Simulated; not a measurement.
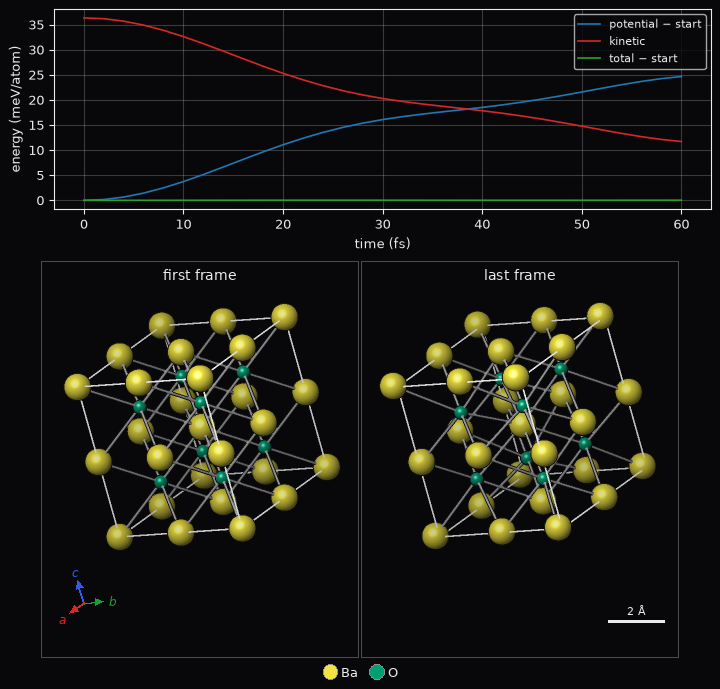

Molecular dynamics of a 16-atom cell of BaO (built on the rocksalt type), 60 fs long. The picture is a ball-and-stick view of the reduced simulation cell, seen slightly off an axis. Bonds to atoms that aren't drawn are left out. Lengths and directions refer to the drawn axes.

Method: DFT, PBEsol, plane waves, PAW. Run with plane-wave cutoff 420 eV; k-point mesh 2 × 2 × 2; Fermi-Dirac smearing 0.026 eV; constant energy (NVE); velocities drawn for 300 K; time step 2 fs.

How well is the energy conserved, and can the run be trusted?

The total energy stays between 0 and 0.03 meV per atom of its start. A straight-line fit has a slope that amounts to +0.016 meV per atom over 60 fs (under 0.1 % of the mean kinetic energy), and the ripple about it is under 0.1 % of the kinetic energy's fluctuation. With a drift under 2 % and a ripple under 7 %, the integration is accurate. The mean temperature in the second half is 133 K (standard deviation 22 K). The potential energy still changes at the end, so equilibrium isn't shown. The potential energy in the second half lies on average 20.2 meV per atom above the first frame.

A run of the PBEsol dynamics calculation behind this (16 atoms in its input) took 2.1 min on 4 threads of Arm Neoverse N1, with a peak memory of 1.1 GiB. Launch command: `dft run input.yaml --threads 4 --pin off --max-ram 3686MiB --backend cpu --events-out ev --progress --plain --runs-dir out`. The host was shared, and the program was a development build.
